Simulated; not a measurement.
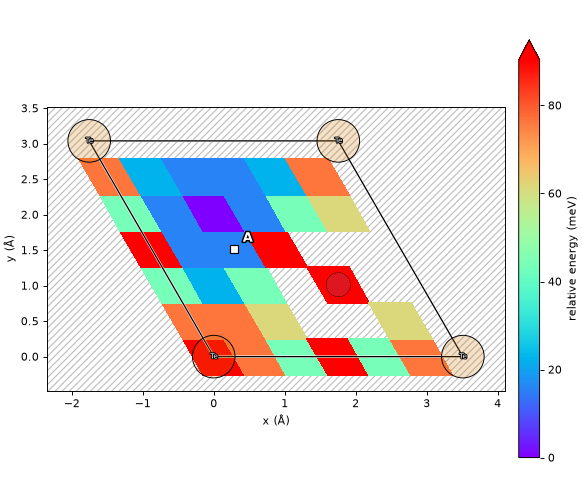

Cl on a two-dimensional sheet of Te₂W of the 1H type (12 atoms of substrate and one adsorbate in a 2 × 2 cell). Cl is moved over the surface cell; relaxed at each place: the height of the adsorbate's atoms; substrate rigid; the origin of the map has the adsorbate above Te5. Places are given modulo a cell vector. The map is drawn in real space over the plane of the surface. The grid has 6 × 6 points; 9 points were computed and 21 follow by symmetry. At 6 points there is no value. Places are given in fractions of the 1 × 1 surface cell. Energies: meV, counted from the lowest grid point. These are results of DFT PBE+D3(BJ), scalar-relativistic, plane waves, PAW, not measurements. Settings: cutoff 420 eV, k-mesh 6×6×1, gaussian smearing 0.05 eV, spin-polarised.

Drawn: one coloured cell a grid point, labelled circles for the atoms of the top layer and small ones for the second layer, the outline of one cell of the plane, one colour for all values above the top of the scale, hatched blanks where no value was computed, the point A.

Is A at rest? If not, where is it pushed?

A, at (2/6, 3/6) of the cell vectors, is not a stationary point. The computed force is 0.14 eV/Å in the plane, pointing left in the picture (components −0.14 and −0.04 eV/Å).

PAW datasets: the set soft_1.

Cost: the run behind this (13 atoms in its input) needed 61 min of wall time on 4 threads of Arm Neoverse V2. Launch command: `dft run input.yaml --threads 4 --pin off --max-ram 12288MiB --backend cpu --events-out ev --progress --plain --runs-dir out`. The host was shared, and the program was a development build.
